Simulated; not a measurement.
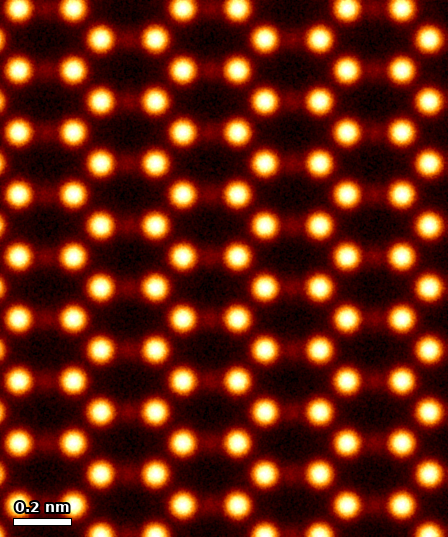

Z-contrast image of a crystal. Simulated incoherent Z contrast: every atom adds Z^1.8 spread by a probe of 0.60 Å full width; channelling and multiple scattering are left out. The probe carries 15 % of its weight in a tail 2.5 times as wide. The display is stretched by a gamma of 0.65; percentages refer to the linear signal. Shot noise was added.

**Give the net of the columns and its spacings.**

The pattern repeats on a centred rectangular net of 2.2 × 5.8 Å.

**Which plane group does this projection have?**

c2mm: perpendicular mirror lines on a centred net, with further twofold points between them.

The crystal is YN (P6_3/mmc, No. 194) seen along [201]. Atomic positions: the geometry relaxed at fixed volume with DFT PBEsol, scalar-relativistic, plane waves, PAW; the starting structure was generated, so it need not be a known form of this composition.

Cost: the PBEsol fixed-volume relaxation behind this (4 atoms in its input) took 4.3 s of wall time on 4 threads (processor not recorded). The program was a development build.
